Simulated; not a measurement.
Structure (in its standard cell), the input geometry of an electronic-structure calculation (not necessarily at equilibrium); the starting structure was generated, so it need not be a known form of this composition:

```
CELL_PARAMETERS angstrom
4.86383 0.00000 0.00000
0.00000 4.86383 0.00000
0.00000 0.00000 4.86383
ATOMIC_POSITIONS crystal
Ru 0.00000 0.00000 0.00000
Ru 0.50000 0.50000 0.50000
Ru 0.25000 0.00000 0.50000
Ru 0.75000 0.00000 0.50000
Ru 0.50000 0.25000 0.00000
Ru 0.50000 0.75000 0.00000
Ru 0.00000 0.50000 0.25000
Ru 0.00000 0.50000 0.75000
```

What does the kinematic electron diffraction pattern along [111] look like at 200 kV (B = 0.3 Å²)?

The spots form a hexagonal net with both shortest vectors at d = 3.44 Å, 60.0° apart. They are -1 0 1 (itself too weak to see) and 0 -1 1 (itself too weak to see). The pattern has symmetry 6mm. Reflections such as 0 1 -1, 1 -1 0, 1 0 -1 are allowed by the space group alone, but for these atoms absent or too weak to see.

Strongest reflections with d > 1.06 Å, one of each family (|F|² from tabulated Gaussian fits of the electron scattering factors, times a small damping for the curvature of the Ewald sphere):

| hkl | d (Å) | I (strongest = 100) |
| --- | --- | --- |
| 2 -1 -1 | 1.986 | 100 |
| 3 -1 -2 | 1.300 | 40 |

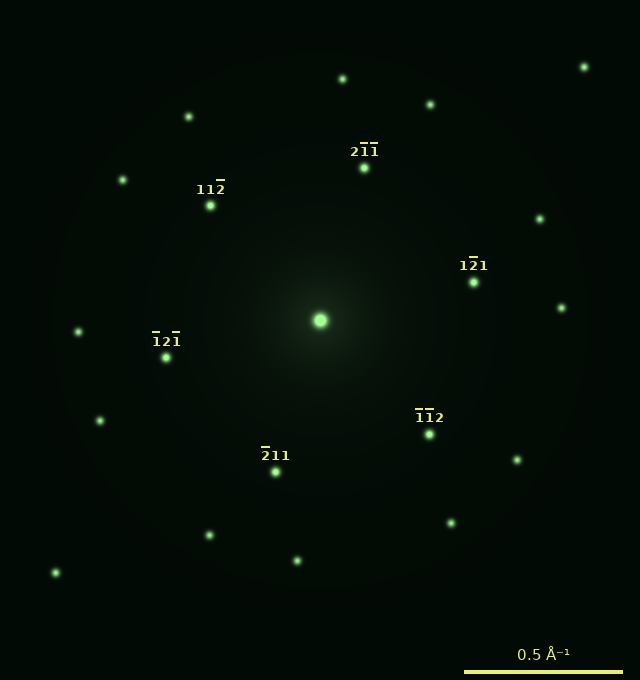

Calculated pattern, seen from the source side with [111] pointing towards the source.

Cost: the calculation behind this (8 atoms in its input) took 4 s (wall time) on 4 threads of Arm Neoverse N1, with a peak memory of 0.53 GiB. The command was `dft run input.yaml --threads 4 --pin off --max-ram 8192MiB --backend cpu --events-out ev --progress --plain --runs-dir out`. The host was shared with other jobs. The program was a development build.
